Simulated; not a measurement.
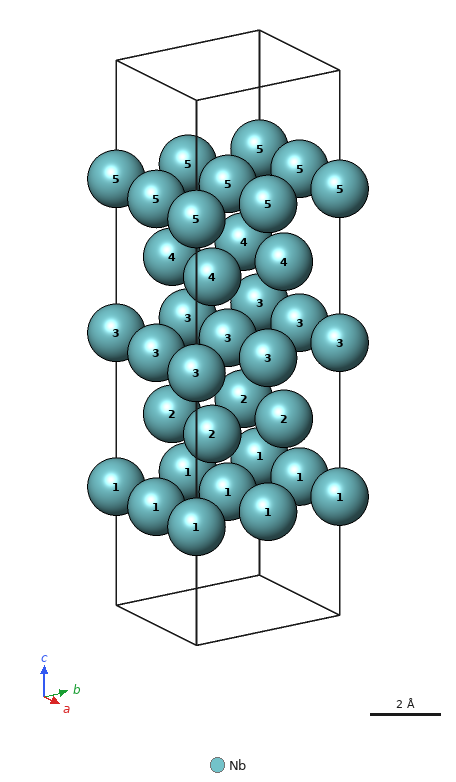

The starting structure (spheres-only view of the 2 × 2 repeat of the cell, with the vacuum cut short, seen slightly off an axis; atoms are numbered from 1 in the order of the input).

# Geometry relaxation, with input and output: Nb

The run: geometry relaxation of Nb (slab, 5 atoms in the cell). Method and program: DFT, PBEsol, all-electron LAPW, scalar-relativistic, no spin polarisation.

It belongs to a series of runs on one base structure; here: atoms relaxed, LAPW. Figures and captions count atoms from 1; the log counts them from 0 in places.

## The input
```yaml
crystal:
  lattice:
    - [2.8349627735, 0.0, 0.0]
    - [-0.9449875912, 2.6728285354, 0.0]
    - [0.0, 0.0, 25.2589]
  atoms:
    - { symbol: Nb, position: [0.0, 0.0, 0.3202464692] }
    - { symbol: Nb, position: [0.5, 0.5, 0.408217815] }
    - { symbol: Nb, position: [0.0, 0.0, 0.5000000007] }
    - { symbol: Nb, position: [0.5, 0.5, 0.591782184] }
    - { symbol: Nb, position: [0.0, 0.0, 0.6797535311] }
kpoints:
  mp_grid: { grid: [12, 12, 1] }
scf:
  occupations: { method: fermi_dirac, width: 0.1 }
hamiltonian:
  xc: pbesol
  pseudopotentials: { kind: all_electron, lapw: { basis_error: 0.001 } }
output:
  forces: true
  stress: true
  eigenvalues: true
relax:
  f_tol: 0.01
  max_steps: 12
efield:
  axis: 3
  amplitude: 0
  dipole_correction: true
```

Launched with:
```bash
dft run input.yaml --threads 2 --pin off --max-ram 4096MiB --backend cpu --events-out ev --progress --plain --runs-dir out
```

## Output
```
The last accepted step is kept in [file] (removed where the run ends without a failure and the disk answers)
LAPW: plane waves up to 8.143 Å⁻¹, error target 1.0e-3 eV per atom; small_component_spin mean_spin; Nb in spheres of 1.339 Å, 29 of its electrons in bands, Dirac shells [] (how accurate: hamiltonian.pseudopotentials.lapw.basis_error, Limitations)
Engine: dft, aarch64-unknown-linux-gnu
Pseudopotentials: kind: all_electron
Pseudopotential: Nb, LAPW, valence charge 29, lapw/all_electron/scalar/gaussian/Nb, Koelling and Harmon's equation, gaussian nucleus
Functional definition: PBEsol
  exchange = pbesol_x
  correlation = pbesol_c
Crystal: 5 atoms, lattice volume = 191.396 Å³
Basis set: ecut = 252.65146972928733 eV, 1723 PW (Γ), exchange–correlation at level 2
Bands: 87, of which v1, the nominal top of the filled ones, is band 73 counted from 1 (72 counted from 0)
Symmetry: 4 space group operations
k-points: 43 of 144
Non-local potential: Nb, projectors of the file, none
Initial density: superposition of atomic densities (neutral atoms: chi_scale 0, normalization atom)
Initial wavefunctions: plane waves of lowest kinetic energy (no species holds an atomic orbital)
Functional: x = pbesol(κ = 0.804, μ = 0.12345679012345678), c = pbesol(β = 0.046)
iter 1 solved again at ethr=5.01e-2 eV; its pass at ethr=1.00e-1 eV (dr2=7.27e1 eV) is discarded
SCF iter   1: F=—  HF=-519447.287999 eV  |F-HF|=—  |Δ(HF+E_count)|=         —  Δρ=4.90e-2  dr2=7.27e1  ethr=5.01e-2  p=-0.000 e·Å  D=-6.28e-14 V/Å  ΔV_dip=0.00 eV  dr2_dipole=2.09e-14  V_vac-E_F(+/−)=7.09/7.09 eV  ⟨swp⟩=2.0  Hψ=21419  notcnv=0
efield: sawtooth ramp at fractional position 0.9500 (placed from the atoms, in the widest stretch of the axis that holds none; the zero of the levels goes with the place), width 0.1000; the density the first Hamiltonian is built on has a dipole p = 0.000 e·Å; the dipole correction subtracts the counter field D = 3.88e-13 V/Å, which shifts the + side's vacuum level by -0.00 eV against the − side's; the planar-averaged density in the ramp window peaks in size at 6.5e-6 e/Å³
preconditioner: auto → LDOS  [metal: Δε(μ)=0.013 eV  Ē_g=5.350 eV  σ=0.100 eV  W_gap=0.03  n_scr=56 (ndim 8)  ℏωp=13.4 eV  f_vac=0.507  D(μ)=3.73/eV (n_scr^D=14)  β→1.0]
SCF iter   2: F=—  HF=-519444.146505 eV  |F-HF|=—  |Δ(HF+E_count)|=    3.14e0  Δρ=3.27e-2  dr2=3.82e1  ethr=5.01e-2  p=-0.000 e·Å  D=-1.84e-6 V/Å  ΔV_dip=0.00 eV  dr2_dipole=1.08e-9  V_vac-E_F(+/−)=3.07/3.07 eV  ⟨swp⟩=2.3  Hψ=10205  notcnv=0
iter 3 solved again at ethr=4.43e-4 eV; its pass at ethr=2.63e-2 eV (dr2=6.42e-1 eV) is discarded
SCF iter   3: F=—  HF=-519442.503108 eV  |F-HF|=—  |Δ(HF+E_count)|=    1.64e0  Δρ=7.60e-3  dr2=6.51e-1  ethr=4.43e-4  p=0.000 e·Å  D=3.35e-7 V/Å  ΔV_dip=-0.00 eV  dr2_dipole=4.84e-10  V_vac-E_F(+/−)=4.99/4.99 eV  ⟨swp⟩=2.0  Hψ=18244  notcnv=0
SCF iter   4: F=—  HF=-519442.457808 eV  |F-HF|=—  |Δ(HF+E_count)|=         —  Δρ=2.39e-3  dr2=5.33e-2  ethr=4.43e-4  p=0.000 e·Å  D=7.07e-8 V/Å  ΔV_dip=-0.00 eV  dr2_dipole=6.44e-12  V_vac-E_F(+/−)=4.64/4.64 eV  ⟨swp⟩=2.0  Hψ=11751  notcnv=0
the basis was enlarged: its passes take 1.2 MiB over the memory plan, 2 of 2 planned eigensolver slots
SCF iter   5: F=—  HF=-519442.452427 eV  |F-HF|=—  |Δ(HF+E_count)|=   5.38e-3  Δρ=6.57e-4  dr2=1.03e-2  ethr=3.68e-5  p=0.000 e·Å  D=4.42e-8 V/Å  ΔV_dip=-0.00 eV  dr2_dipole=2.58e-12  V_vac-E_F(+/−)=4.62/4.62 eV  ⟨swp⟩=2.0  Hψ=11383  notcnv=0
SCF iter   6: F=—  HF=-519442.452117 eV  |F-HF|=—  |Δ(HF+E_count)|=   3.09e-4  Δρ=1.42e-4  dr2=1.11e-4  ethr=7.08e-6  p=0.000 e·Å  D=2.69e-8 V/Å  ΔV_dip=-0.00 eV  dr2_dipole=3.30e-13  V_vac-E_F(+/−)=4.62/4.62 eV  ⟨swp⟩=2.0  Hψ=11381  notcnv=0
SCF iter   7: F=—  HF=-519442.452131 eV  |F-HF|=—  |Δ(HF+E_count)|=   1.39e-5  Δρ=3.92e-5  dr2=1.27e-5  ethr=7.66e-8  p=0.000 e·Å  D=9.22e-9 V/Å  ΔV_dip=-0.00 eV  dr2_dipole=3.94e-15  V_vac-E_F(+/−)=4.61/4.61 eV  ⟨swp⟩=2.3  Hψ=11400  notcnv=0
SCF iter   8: F=-519442.452132 eV  HF=-519442.452133 eV  |F-HF|=1.08e-6  |Δ(HF+E_count)|=   1.81e-6  Δρ=1.43e-5  dr2=1.83e-6  ethr=8.73e-9  p=0.000 e·Å  D=3.61e-9 V/Å  ΔV_dip=-0.00 eV  dr2_dipole=4.94e-18  V_vac-E_F(+/−)=4.61/4.61 eV  ⟨swp⟩=2.5  Hψ=11425  notcnv=0
SCF 1 converged in 8 iterations: F = -519442.452132 eV  dr2 = 1.83e-6
relax step   1: F+E_penalty+E_count = -519442.45213200 eV  Δ(F+E_penalty+E_count) = +0.000e0 eV  max|allowed force component| = 2.950e-3 eV/Å  Δτ_max = 0.0000 Å  (8 SCF iters, dr2 threshold 2.50e-6 eV, accepted)
Initial density: handed on by an earlier stage of this run
Initial wavefunctions: those handed on with the density
iter 1 solved again at ethr=1.26e-9 eV; its pass at ethr=1.00e-1 eV (dr2=1.83e-6 eV) is discarded
SCF iter   1: F=—  HF=-519442.452133 eV  |F-HF|=—  |Δ(HF+E_count)|=         —  Δρ=1.41e-5  dr2=1.84e-6  ethr=1.26e-9  p=0.000 e·Å  D=3.61e-9 V/Å  ΔV_dip=-0.00 eV  dr2_dipole=4.89e-18  V_vac-E_F(+/−)=4.61/4.61 eV  ⟨swp⟩=2.0  Hψ=15896  notcnv=0
efield: sawtooth ramp at fractional position 0.9500 (handed on by an earlier solve), width 0.1000; the density the first Hamiltonian is built on has a dipole p = 0.000 e·Å; the dipole correction subtracts the counter field D = 3.61e-9 V/Å, which shifts the + side's vacuum level by -0.00 eV against the − side's; the planar-averaged density in the ramp window peaks in size at 1.6e-6 e/Å³
preconditioner: auto → LDOS  [metal: Δε(μ)=0.006 eV  Ē_g=4.717 eV  σ=0.100 eV  W_gap=0.01  n_scr=56 (ndim 8)  ℏωp=13.4 eV  f_vac=0.507  D(μ)=6.50/eV (n_scr^D=46)  β→1.0]
SCF iter   2: F=—  HF=-519442.452133 eV  |F-HF|=—  |Δ(HF+E_count)|=   1.78e-7  Δρ=7.26e-6  dr2=5.49e-7  ethr=1.26e-9  p=0.000 e·Å  D=3.73e-10 V/Å  ΔV_dip=-0.00 eV  dr2_dipole=2.88e-17  V_vac-E_F(+/−)=4.61/4.61 eV  ⟨swp⟩=3.0  Hψ=11883  notcnv=0
iter 3 solved again at ethr=3.70e-11 eV; its pass at ethr=3.79e-10 eV (dr2=5.37e-8 eV) is discarded
SCF iter   3: F=-519442.452133 eV  HF=-519442.452133 eV  |F-HF|=1.95e-8  |Δ(HF+E_count)|=   6.08e-8  Δρ=2.93e-6  dr2=5.40e-8  ethr=3.70e-11  p=-0.000 e·Å  D=-3.19e-11 V/Å  ΔV_dip=0.00 eV  dr2_dipole=7.41e-18  V_vac-E_F(+/−)=4.61/4.61 eV  ⟨swp⟩=2.0  Hψ=19171  notcnv=0
SCF 2 converged in 3 iterations: F = -519442.452133 eV  dr2 = 5.40e-8
relax step   2: F+E_penalty+E_count = -519442.45213331 eV  Δ(F+E_penalty+E_count) = -1.318e-6 eV  max|allowed force component| = 8.869e-4 eV/Å  Δτ_max = 0.0000 Å  (3 SCF iters, accepted)
```

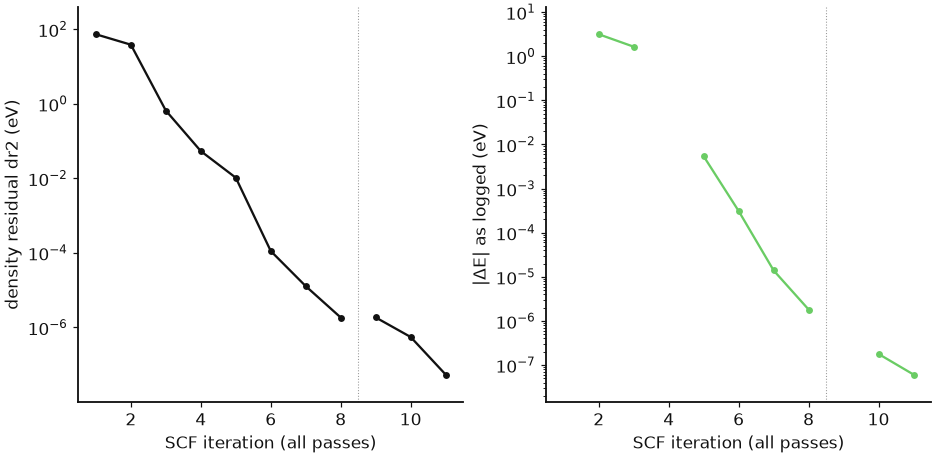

Convergence of the self-consistent field: density residual dr2 and size of the energy change against the SCF iteration. The dotted lines part the SCF passes of the relaxation: geometry steps, rejected trials and re-solves on a re-selected basis. The passes take 8 and 3 iterations.

```
SCF converged after 3 iterations
Free energy (F): -519442.452133 eV
Harris-Foulkes:  -519442.452133 eV  (|F-HF|=1.95e-8)
Internal energy: -519442.237036 eV  (E = F + TS)
E sigma→0 (E₀):  -519442.344585 eV
Entropy (-TS):   -0.215098 eV (-43.020 meV/atom)
Fermi energy:    7.023510 eV
Dipole field:    D = -0.000000 V/Å  (p = -0.000000 e·Å, saw-weighted, corrected)
Work function:   Φ+ = 4.6080 eV   Φ− = 4.6081 eV
Levels:          The Fermi level and band energies are counted from a zero that moves with the ramp; work functions are not
--- Per-component energies (eV) ---
  E_band       = -20346.690625
  E_kinetic    = 537356.459136
  E_xc         = -15911.183001
  E_efield     = 0.000000  (sawtooth field / dipole correction)
  E_electrostatic = -1040887.513171  (all electrons and nuclei)
  E_smearing   = -0.215098  (= −TS)
  E_closure    = 0.000000  (closes the sum)
  E_atoms      = -519390.021445  (free atoms, spherical and without spin; not in F)
  Σ components = -519442.452133   (vs F -519442.452133, Δ=0.00e0)
  Basis errors (estimates in eV, not in F): energy 3.0e-4 per atom: plane waves 2.6e-4 (1.5e-4 summed), levels above the bands 6.2e-19, relativity 1.8e-8, radial functions 3.5e-5, core shells 8.2e-7; eigenvalues (radial functions only) 3.7e-7; not estimated: angular momenta, meshes, grids; target (lapw.basis_error) 1.0e-3; muffin-tin radii Nb 1.339 Å
--- Forces (eV/Å), atoms counted from 1 ---
  atom   1  Nb     0.00000000    -0.00000000     0.00088677
  atom   2  Nb     0.00000000     0.00000000    -0.00065555
  atom   3  Nb    -0.00000000     0.00000000    -0.00000021
  atom   4  Nb    -0.00000000    -0.00000000     0.00065587
  atom   5  Nb     0.00000000     0.00000000    -0.00088687
  max |Σ_I F_I| component: 5.87e-9 eV/Å
--- Stress (GPa, compression-positive) ---
       -2.552279       0.331189      -0.000000
        0.331189      -2.318092       0.000000
       -0.000000       0.000000      -0.002112
  P = ⅓ Tr σ = -1.6242 GPa (-16.242 kbar)
--- Band table (eV; the first three rows and the last of 43) ---
  k-point 0: bands = ["-335.4505", "-335.4505", "-335.4407", "-335.4407", "-335.4353", "-335.4353", "-335.0444", "-335.0394", "-335.0360", "-335.0360", "-335.0348", "-335.0275", "-335.0275", "-335.0231", "-335.0231", "-185.3062", "-185.3062", "-185.3042", "-185.3042", "-185.2955", "-185.2955", "-185.2893", "-185.2893", "-185.2821", "-185.2821", "-184.9057", "-184.9055", "-184.8997", "-184.8997", "-184.8950", "-184.8950", "-184.8948", "-184.8894", "-184.8862", "-184.8818", "-184.8818", "-184.8770", "-184.8770", "-184.8746", "-184.8746", "-47.4445", "-47.4430", "-47.1565", "-47.0562", "-46.9682", "-24.0347", "-23.9054", "-23.4513", "-23.1052", "-23.0954", "-22.9638", "-22.8237", "-22.8010", "-22.8010", "-22.6465", "-22.6179", "-22.5184", "-22.5026", "-22.5015", "-22.4705", "1.2950", "2.0338", "2.8955", "3.1866", "3.2192", "5.2503", "5.4624", "6.0678", "6.5257", "6.6623", "6.7263", "7.2016", "7.2464", "7.2522", "7.4945", "8.1438", "8.2089", "9.0473", "9.6711", "9.7035", "9.7489", "10.1341", "10.1391", "10.2769", "10.2841", "10.3602", "10.4319"]
  k-point 1: bands = ["-335.4505", "-335.4505", "-335.4407", "-335.4407", "-335.4353", "-335.4353", "-335.0444", "-335.0394", "-335.0360", "-335.0360", "-335.0348", "-335.0275", "-335.0275", "-335.0231", "-335.0231", "-185.3062", "-185.3062", "-185.3042", "-185.3042", "-185.2955", "-185.2955", "-185.2893", "-185.2893", "-185.2821", "-185.2821", "-184.9057", "-184.9055", "-184.8997", "-184.8997", "-184.8950", "-184.8950", "-184.8948", "-184.8894", "-184.8862", "-184.8818", "-184.8818", "-184.8770", "-184.8770", "-184.8746", "-184.8746", "-47.4338", "-47.4325", "-47.1452", "-47.0484", "-46.9628", "-24.0090", "-23.8930", "-23.4696", "-23.1714", "-23.1235", "-22.9807", "-22.8424", "-22.8416", "-22.8225", "-22.7074", "-22.5938", "-22.5725", "-22.5360", "-22.5318", "-22.4972", "1.5107", "2.2392", "3.1035", "3.3955", "3.4365", "5.3055", "5.5019", "6.0871", "6.4171", "6.5550", "6.7480", "7.0081", "7.1016", "7.3761", "7.6059", "7.8059", "8.4227", "8.5573", "9.4962", "9.5449", "9.7769", "9.9604", "10.0940", "10.2343", "10.2533", "10.4385", "10.6537"]
  k-point 2: bands = ["-335.4505", "-335.4505", "-335.4407", "-335.4407", "-335.4353", "-335.4353", "-335.0444", "-335.0394", "-335.0360", "-335.0360", "-335.0348", "-335.0275", "-335.0275", "-335.0231", "-335.0231", "-185.3062", "-185.3062", "-185.3042", "-185.3042", "-185.2955", "-185.2955", "-185.2893", "-185.2893", "-185.2821", "-185.2821", "-184.9057", "-184.9055", "-184.8997", "-184.8997", "-184.8950", "-184.8950", "-184.8948", "-184.8894", "-184.8862", "-184.8818", "-184.8818", "-184.8770", "-184.8770", "-184.8746", "-184.8746", "-47.4045", "-47.4037", "-47.1134", "-47.0270", "-46.9486", "-23.9384", "-23.8640", "-23.5364", "-23.3473", "-23.2387", "-23.0742", "-22.9504", "-22.9092", "-22.8473", "-22.8261", "-22.7105", "-22.6307", "-22.5978", "-22.5562", "-22.5124", "2.0976", "2.7646", "3.5936", "3.9337", "3.9687", "5.4199", "5.5447", "6.1018", "6.1853", "6.2968", "6.5374", "6.7967", "6.8051", "7.1596", "7.6559", "7.9019", "7.9750", "8.9070", "9.4500", "9.4637", "9.5948", "9.8880", "9.9269", "10.1541", "10.5159", "10.6782", "10.9111"]
  k-point 42: bands = ["-335.4505", "-335.4505", "-335.4407", "-335.4407", "-335.4353", "-335.4353", "-335.0444", "-335.0394", "-335.0360", "-335.0360", "-335.0348", "-335.0275", "-335.0275", "-335.0231", "-335.0231", "-185.3062", "-185.3062", "-185.3042", "-185.3042", "-185.2955", "-185.2955", "-185.2893", "-185.2893", "-185.2821", "-185.2821", "-184.9057", "-184.9055", "-184.8997", "-184.8997", "-184.8950", "-184.8950", "-184.8948", "-184.8894", "-184.8862", "-184.8817", "-184.8817", "-184.8770", "-184.8770", "-184.8746", "-184.8746", "-47.1990", "-47.1987", "-46.8997", "-46.8315", "-46.7673", "-24.1131", "-24.1018", "-23.8458", "-23.6868", "-23.6338", "-23.6181", "-23.6076", "-23.5481", "-23.5425", "-23.3420", "-23.1983", "-23.1377", "-22.9913", "-22.8550", "-22.6032", "3.1910", "3.2831", "3.3408", "3.5699", "3.8376", "3.9529", "4.0811", "5.2590", "5.4342", "6.2311", "6.9780", "7.8821", "8.8394", "8.9444", "9.1418", "10.0015", "10.0103", "10.0364", "10.0611", "11.7502", "11.9256", "12.7361", "12.7820", "12.8226", "13.0894", "13.3641", "13.5713"]
--- Relaxed structure (2 steps of the walk, 2 accepted, 0 SCFs on fresh bases) ---
  F+E_penalty+E_count = -519442.45213331 eV   max|allowed force component| = 8.869e-4 eV/Å
  atoms:
    - { symbol: Nb, position: [0.0, 0.0, 0.32024646919999994] }
    - { symbol: Nb, position: [0.5, 0.49999999999999983, 0.40821781499999993] }
    - { symbol: Nb, position: [0.0, 0.0, 0.5000000007] }
    - { symbol: Nb, position: [0.5, 0.49999999999999983, 0.5917821839999999] }
    - { symbol: Nb, position: [0.0, 0.0, 0.6797535311] }
```

## Trajectory as extended XYZ (Å, eV, eV/Å), 2 frames, from step=1 to step=2
```
5
Lattice="2.8350 0.0000 0.0000 -0.9450 2.6728 0.0000 0.0000 0.0000 25.2589" Properties=species:S:1:pos:R:3:forces:R:3 step=1 energy=-519442.45213
Nb    0.0000    0.0000    8.0891    0.0000   0.0000   0.0029
Nb    0.9450    1.3364   10.3111    0.0000   0.0000   0.0004
Nb    0.0000    0.0000   12.6295    0.0000   0.0000   0.0000
Nb    0.9450    1.3364   14.9478    0.0000   0.0000  -0.0004
Nb    0.0000    0.0000   17.1698    0.0000   0.0000  -0.0029
5
Lattice="2.8350 0.0000 0.0000 -0.9450 2.6728 0.0000 0.0000 0.0000 25.2589" Properties=species:S:1:pos:R:3:forces:R:3 step=2 energy=-519442.45213
Nb    0.0000    0.0000    8.0891    0.0000   0.0000   0.0009
Nb    0.9450    1.3364   10.3111    0.0000   0.0000  -0.0007
Nb    0.0000    0.0000   12.6295    0.0000   0.0000   0.0000
Nb    0.9450    1.3364   14.9478    0.0000   0.0000   0.0007
Nb    0.0000    0.0000   17.1698    0.0000   0.0000  -0.0009
```

## Key numbers

| quantity | value |
| --- | --- |
| outcome | converged |
| electrons in bands | 145 |
| free energy | −519442.4521 eV |
| Fermi energy | 7.024 eV |
| final volume | 191.40 Å³ |
| largest force (length of the vector) at the end | 0.001 eV/Å |
| hardware | 2 threads of Arm Neoverse V2, 24 GiB of memory available, shared host |
| wall time | 4.2 min (CPU time 8.4 min) |
| peak memory | 1.1 GiB |
